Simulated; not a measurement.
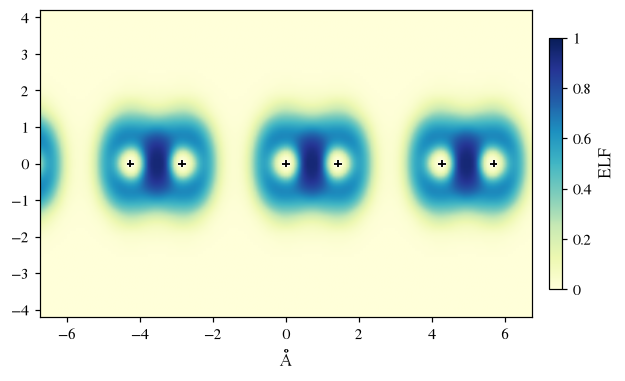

The ELF on a plane through atoms (crosses mark nuclei in the plane).

The calculation used an electronic-structure code, DFT PBE, scalar-relativistic, plane waves, PAW.

Candidates:
A. C, a = 7.38 Å, b = 7.38 Å, c = 16.00 Å, α = 90.00°, β = 90.00°, γ = 60.00°. 
B. Rh20CO (slab), a = 5.38 Å, b = 5.38 Å, c = 27.78 Å, α = 90.00°, β = 90.00°, γ = 60.00°. Computed without spin polarisation.

> Which system is this?

Candidate A: C on the (11̄0) plane of the calculation cell, a cut from vacuum to vacuum, which holds C. C–C (1.42 Å): the ELF peaks at about 0.95 between the atoms.

Time and hardware: of two timed runs behind this, the shorter took 47 s of wall time and the longer 94 s, on 8 threads of Arm Neoverse N1 or Intel Xeon Platinum 8488C (Sapphire Rapids). Shared hosts; development build.
